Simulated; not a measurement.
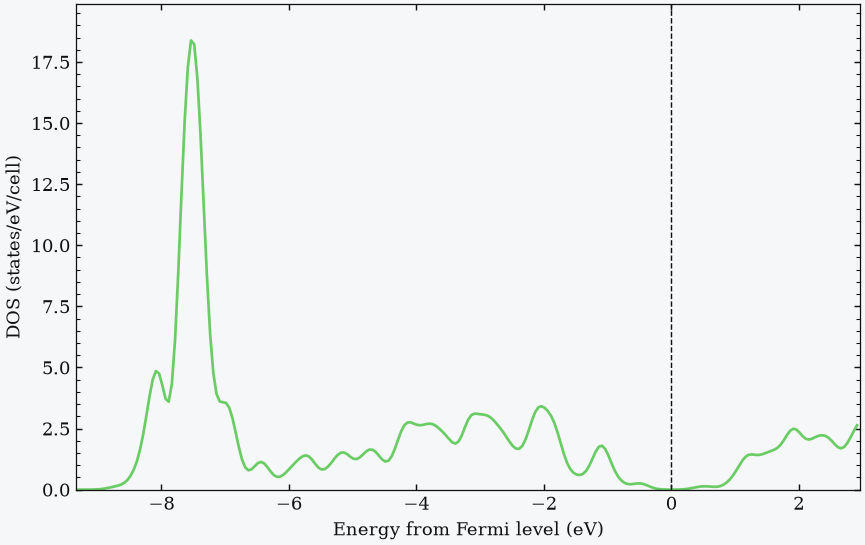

Density of states. Energies are counted from the Fermi level, put mid-gap where there is a gap. The curve is built from the levels of the k mesh with Gaussians 0.3 eV wide, which also blur the band edges.

System: ZnSnP$_{2}$, space group P-4m2, 4 atoms in the cell, epitaxial (xy) strain −3.0%.

Space group P-4m2 (No. 115). a = 3.883 Å, b = 3.883 Å, c = 5.794 Å, α = 90.00°, β = 90.00°, γ = 90.00°
```tsv
atom	site	symmetry	x	y	z
Zn	1a	-4m2	0.0000	0.0000	0.0000
P	2g	2mm.	0.0000	0.5000	0.2287
Sn	1c	-4m2	0.5000	0.5000	0.5000
```

Computed with an electronic-structure code: DFT, r2SCAN, plane waves, PAW, no spin polarisation, 6×6×4 k mesh, 500 eV cutoff.

Metal or insulator, going by the density of states?

Answer. There is a gap; over the k points computed it is 0.87 eV (indirect; the smallest direct gap is 1.08 eV).

How wide is the upper valence band?

Answer. The upper group of valence states starts about 8.3 eV under the valence-band top (which lies at −0.4 eV on this axis), with a gap beneath it; it holds about 22 electrons a cell.

Where is the tallest peak of the filled states in the window?

Answer. Within the window shown, the tallest peak of the filled states lies 7.1 eV under the valence-band top, at about 18 states per eV and cell.

Run time: the r2SCAN single point behind this (4 atoms in its input) took 5.7 s (wall time) on 4 threads (processor not recorded). The program was a development build.
